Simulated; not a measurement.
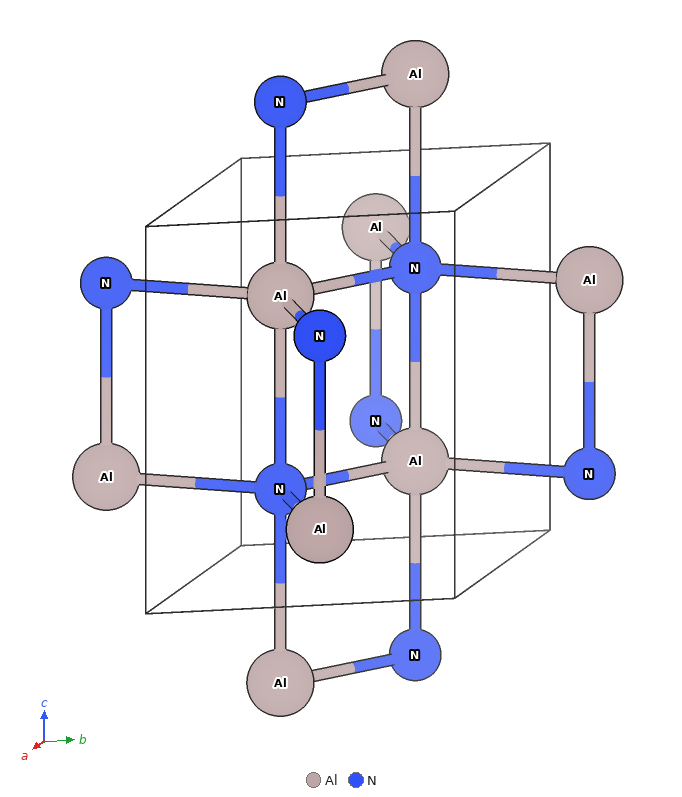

Structure drawing (ball-and-stick), viewed slightly off an axis. The lines enclose the conventional unit cell; boundary atoms appear with their images. Atoms outside the box are added where they are bonded to one inside.

AlN, space group P6_3/mmc (No. 194), a = 3.267 Å, b = 3.267 Å, c = 4.105 Å, α = 90.00°, β = 90.00°, γ = 120.00°. Origin of the cell: a structure type filled with these elements by a generator (whether the compound takes this form wasn't checked). The cell was then strained or its atoms displaced on purpose. It went into a calculation with the program.

This one geometry was computed with an electronic-structure code (DFT, plane waves, PAW) at three levels of theory: HSE06, r2SCAN and PBE. It was relaxed with r2SCAN and then strained.

> Which level gives the highest pressure at this volume, and what does that say about its equilibrium volume?

Highest: PBE (11.0 GPa), which points to the largest equilibrium volume. Lowest, with the smallest volume: HSE06 (4.9 GPa). Levels within 0.5 GPa of each other can't be told apart.

> How does the band gap change with the level of theory?

PBE: a gap of 3.63 eV, direct; r2SCAN: a gap of 4.21 eV, direct; HSE06: a gap of 4.93 eV, direct.

> Collect the results in a table.

| level | cutoff (eV) | k-mesh of the run's cell | gap (eV) | pressure (GPa) |
| --- | --- | --- | --- | --- |
| HSE06 | 420 | 6×6×4 | 4.93 | 4.9 |
| r2SCAN | 500 | 12×12×6 | 4.21 | 5.6 |
| PBE | 420 | 12×12×6 | 3.63 | 11.0 |

Gaps are taken on the k-mesh, the band path or extra points of each run.

Wall time of the runs with 4 atoms in the input: PBE single point, 2.4 s; r2SCAN single point, 5 s; HSE06 single point, 42 s. They ran on 4 threads (processor not recorded). Launch command: `dft run input.yaml --threads 4 --pin off --max-ram 3686MiB --backend cpu --events-out ev --progress --plain --runs-dir out`. This isn't a like-for-like benchmark. The program was a development build.
